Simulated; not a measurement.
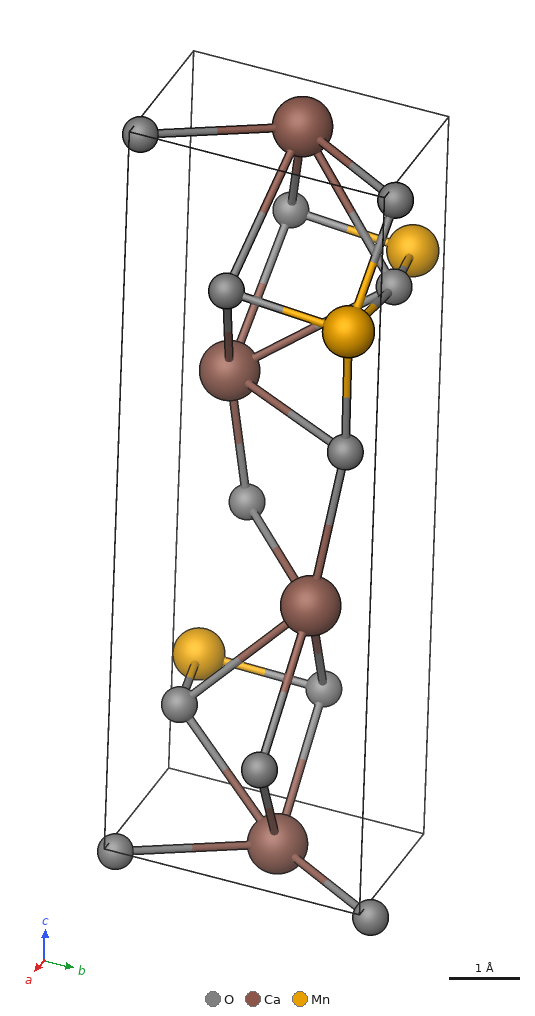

This ball-and-stick model is shown slightly off an axis. Thin lines show the cell (the run's own, in a reduced setting), with boundary atoms drawn in all their periodic places.

```
CELL_PARAMETERS angstrom
-0.00592 3.75565 -0.07701
3.82442 -0.00592 -0.00917
-1.88508 -1.67184 -10.14215
ATOMIC_POSITIONS crystal
O 0.87716 0.01431 0.98384
Ca 0.67944 0.69215 0.36657
Ca 0.36267 0.26965 0.61988
O 0.45965 0.92044 0.80737
O 0.96868 0.39172 0.81047
O 0.57373 0.17053 0.16882
O 0.06077 0.60676 0.17280
Mn 0.96400 0.86973 0.79709
Mn 0.10538 0.12721 0.18257
O 0.78310 0.83065 0.60516
O 0.15469 0.30555 0.41649
Ca 0.49662 0.55164 0.00104
```

Level of theory and settings: DFT, PAW plane waves, PBE+U, plane waves up to 420 eV, k-points about 0.34 Å⁻¹ apart, Fermi-Dirac smearing of 0.021 eV, U = 1.93 eV and J = 0.89 eV on Mn d, collinear spins.

**Which sites are magnetic, and in what arrangement?**

In the lowest state found: ferromagnetic (within this cell). Site moments: 2 Mn +2.3 to +2.5 μB. The net spin moment of the whole cell is 6.0 μB, including what lies between the atoms and on sites without an arrow.

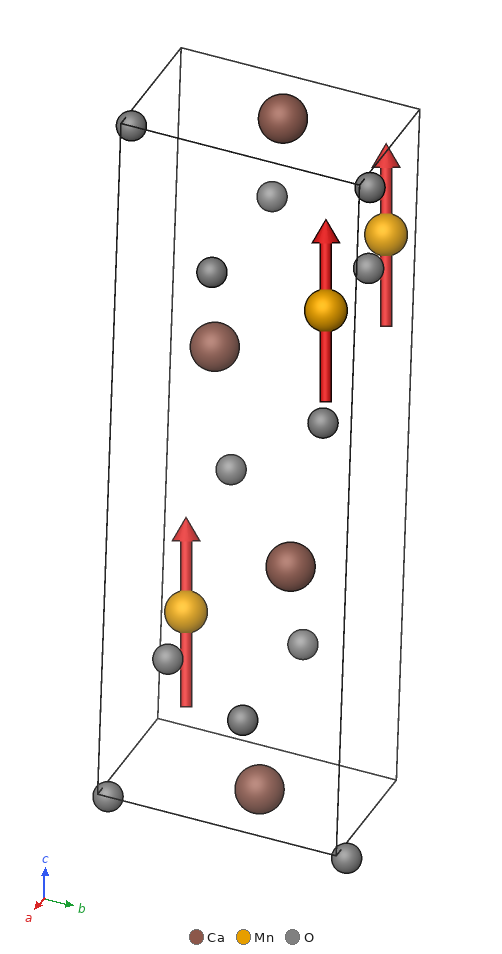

Arrows are the site magnetic moments above 0.25 μB (those induced on non-metal atoms are left out); longer means larger, and red and blue are up and down (without spin-orbit coupling the axis itself is arbitrary).

Provenance: a known structure type with the cell strained and the atoms shaken on purpose; not relaxed. An electronic-structure calculation with the program was run on it.

At this level of theory the cell isn't at rest (stretched, at -5 GPa and force components up to 2.3 eV/Å), so its distances can differ from those at equilibrium, the more so the softer the solid, and its magnetic state may change on relaxation.

The run behind this (12 atoms in its input) needed 27 s of wall time on 2 threads (processor not recorded). The program was a development build.
